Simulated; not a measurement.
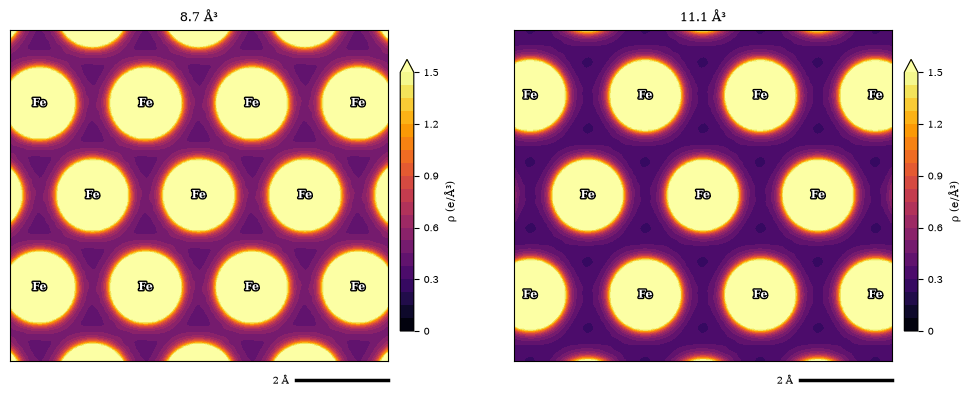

Fe. The valence pseudo-density of cells scaled evenly to different volumes (given per atom above each panel), on the (100) plane of each (indices in the axes of the cell below), at one length scale and on one colour scale.

A generated structure, not necessarily the stable one; computed without spin polarisation.

Method: DFT, PBEsol, plane waves (420 eV) with PAW, scalar-relativistic.

In a PAW calculation such maps are meaningful between the atoms, not at the nuclei.

The largest cell:

```yaml
crystal:
  lattice:
    - [0.00000, 1.76891, 1.76891]
    - [1.76891, 0.00000, 1.76891]
    - [1.76891, 1.76891, 0.00000]
  atoms:
    - { symbol: Fe, position: [0.00000, 0.00000, 0.00000] }
```

| volume (Å³/atom) | Fe–Fe contact in the plane (Å) | ρ at its midpoint (e/Å³) | 
| --- | --- | --- |
| 8.70 | 2.308 | 0.497 | 
| 9.88 | 2.409 | ? | 
| 11.07 | 2.502 | 0.349 | 

**What values belong in the row with question marks?**

Over the known rows ln ρ falls by 1.82 per Å of Fe–Fe distance (the line through the two), which gives 0.413 e/Å³ at 2.409 Å; the calculation gives 0.412 e/Å³.

Run times: 3 timed runs behind this took 2.6 to 3.8 s of wall time each, on 2 threads (processor not recorded). The program was a development build.
